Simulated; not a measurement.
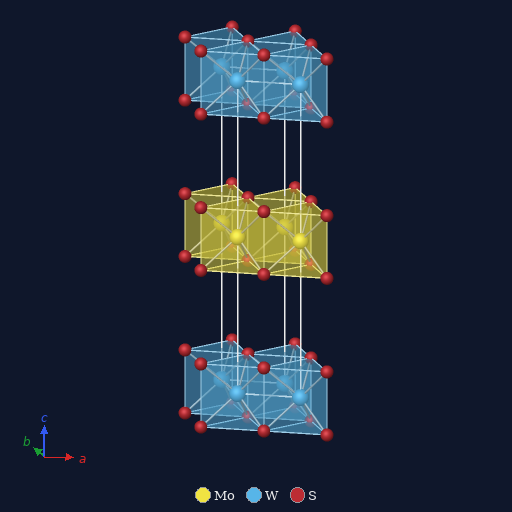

System: MoWS₄, space group P-6m2 (No. 187) (cell built by us, not taken from a database). The picture shows the cell.

Input file:
```
crystal:
  lattice:
    - [3.1862700104, 0.0, 0.0]
    - [-1.5931350052, 2.7593907724, 0.0]
    - [0.0, 0.0, 15.5868777116]
  atoms:
    - { symbol: Mo, position: [0.0, 0.0, 0.5] }
    - { symbol: W, position: [0.0, 0.0, 0.0] }
    - { symbol: S, position: [0.3333333333, 0.6666666667, 0.1008297037] }
    - { symbol: S, position: [0.3333333333, 0.6666666667, 0.6002259961] }
    - { symbol: S, position: [0.3333333333, 0.6666666667, 0.3997740039] }
    - { symbol: S, position: [0.3333333333, 0.6666666667, 0.8991702963] }
basis:
  ecutwfc: 420
kpoints:
  mp_grid: { grid: [12, 12, 2] }
hamiltonian:
  xc: pbe
scf:
  occupations: { method: fixed }
output:
  forces: true
  stress: true
  eigenvalues: true
  polarization: {}
elastic:
  mode: relaxed_ion
  stencil: two_point
```

Launched with:
```bash
dft run input.yaml --threads 1 --pin off --max-ram 2560MiB --backend cpu --events-out ev --progress --plain --runs-dir out
```

Method: proper piezoelectric stress tensor of an insulator from Berry phases at small strains, Voigt columns xx yy zz yz xz xy, Cartesian axes of the cell vectors; plane waves with PAW datasets, Γ-centred k mesh. Level: PBE, no spin polarisation.

- wave cutoff: 420 eV
- k mesh: 12×12×2
- occupations: fixed
- pressure: 0 GPa
- ions: relaxed
- strain amplitude: 0.002

Describe the result: the piezoelectric tensor e in Voigt notation.

The largest components, equal in size at 0.390 C/m², are e16, e21 and e22. Three components exceed 1 % of the largest: e16 = 0.390, e21 = 0.390, e22 = −0.390 C/m².

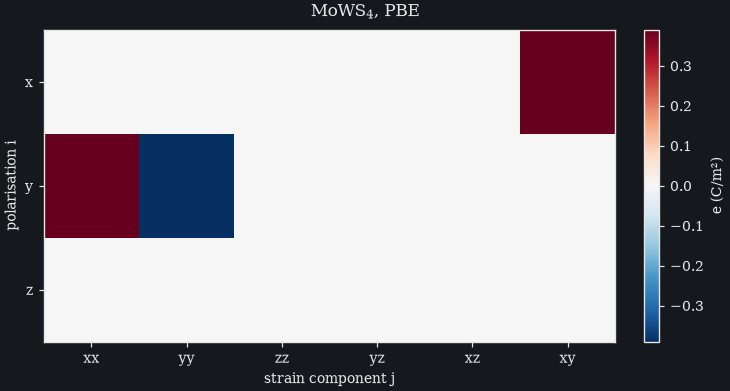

Time and hardware: the PBE elastic-constant run behind this (6 atoms in its input) took 11 min of wall time on one thread of Intel Xeon 6975P-C (Granite Rapids), with a peak memory of 0.83 GiB. The host was shared, and the program was a development build.
